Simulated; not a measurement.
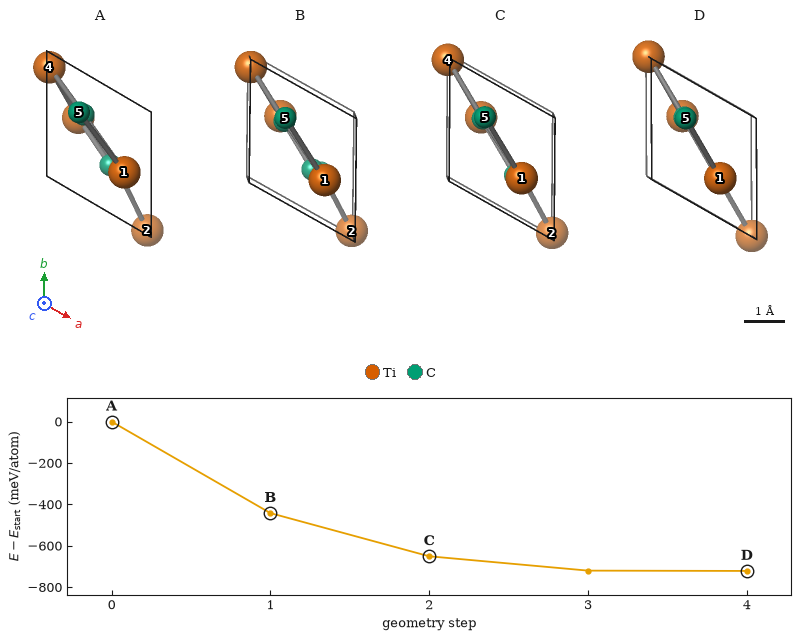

Frames of a relaxation of solid TiC (a generated structure, set up in P1) (coarse preliminary run), marked on the history of the run. The picture is a ball-and-stick view of the cell of the calculation, seen along the c axis.

All numbers below come from DFT PBE, scalar-relativistic, plane waves, PAW. Set-up: plane-wave cutoff 420 eV; k-point mesh 12 × 12 × 2; occupations gaussian; smearing width 0.2 eV; no spin polarisation; cell and atoms relaxed; force threshold 0.025 eV/Å; at most 60 steps.

Q: What happens along the run?

A: The run was cut off at its time limit before the relaxation converged, so the last structure is only a point on the way. The largest move relative to the cell is that of a Ti atom, 0.42 Å roughly along [−1 3 0]. By element the largest moves are Ti 0.42 Å, C 0.34 Å. The drawn cell changes as follows: a 3.112 → 3.100 Å (−0.4 %), b 3.203 → 3.101 Å (−3.2 %), c 9.625 → 9.809 Å (+1.9 %), α 88.9° → 90.0°, β 91.9° → 90.0°, γ 120.4° → 120.0°; the volume changes by −1.3 %. Some distances before and after: C–Ti 2.824 → 2.167 Å, C–Ti 2.639 → 2.167 Å, Ti–Ti 2.588 → 3.036 Å, C–C 2.029 → 2.462 Å. New near contacts form: C–Ti (2.82 → 2.17 Å). Among the angles between lasting bonds that change: Ti–C–Ti 152.6° → 179.8°, Ti–C–Ti 114.2° → 88.8°, Ti–C–Ti 115.8° → 91.1°. The space group (tolerance 0.01 Å) goes from P1 (No. 1) to P6_3/mmc (No. 194). After 4 geometry steps the energy has fallen by 721 meV per atom. Largest force component: 7 eV/Å at the start, 0.0072 eV/Å at the end. Pressure: 22.27 GPa at the start and −0.50 GPa at the end. From step 0 to 1: Ti atoms move most (0.19 Å), volume −0.8 %, energy −442 meV per atom. From step 1 to 2: a Ti atom moves most (0.20 Å), volume +0.3 %, energy −209 meV per atom. From step 2 to 4: a C atom moves most (0.14 Å), volume −0.7 %, energy −70.8 meV per atom.

```json
{"step": "0", "E − E(0), meV/atom": "0.00", "largest force component, eV/Å": "6.9881", "pressure, GPa": "22.27", "volume, Å³/atom": "10.342"}
{"step": "1", "E − E(0), meV/atom": "-441.95", "largest force component, eV/Å": "2.9368", "pressure, GPa": "8.59", "volume, Å³/atom": "10.254"}
{"step": "2", "E − E(0), meV/atom": "-650.58", "largest force component, eV/Å": "1.5828", "pressure, GPa": "0.64", "volume, Å³/atom": "10.281"}
{"step": "3", "E − E(0), meV/atom": "-719.85", "largest force component, eV/Å": "0.2741", "pressure, GPa": "0.97", "volume, Å³/atom": "10.150"}
{"step": "4", "E − E(0), meV/atom": "-721.39", "largest force component, eV/Å": "0.0072", "pressure, GPa": "-0.50", "volume, Å³/atom": "10.207"}
```

Timing: the PBE cell relaxation behind this (8 atoms in its input) was stopped at its time limit after 5.1 min of wall time on one thread of Intel Xeon Platinum 8259CL (Skylake/Cascade Lake), with a peak memory of 0.68 GiB. Command: `dft run input.yaml --threads 1 --pin off --max-ram 2048MiB --backend cpu --events-out ev --progress --plain --runs-dir out`. The host was shared, and the program was a development build.
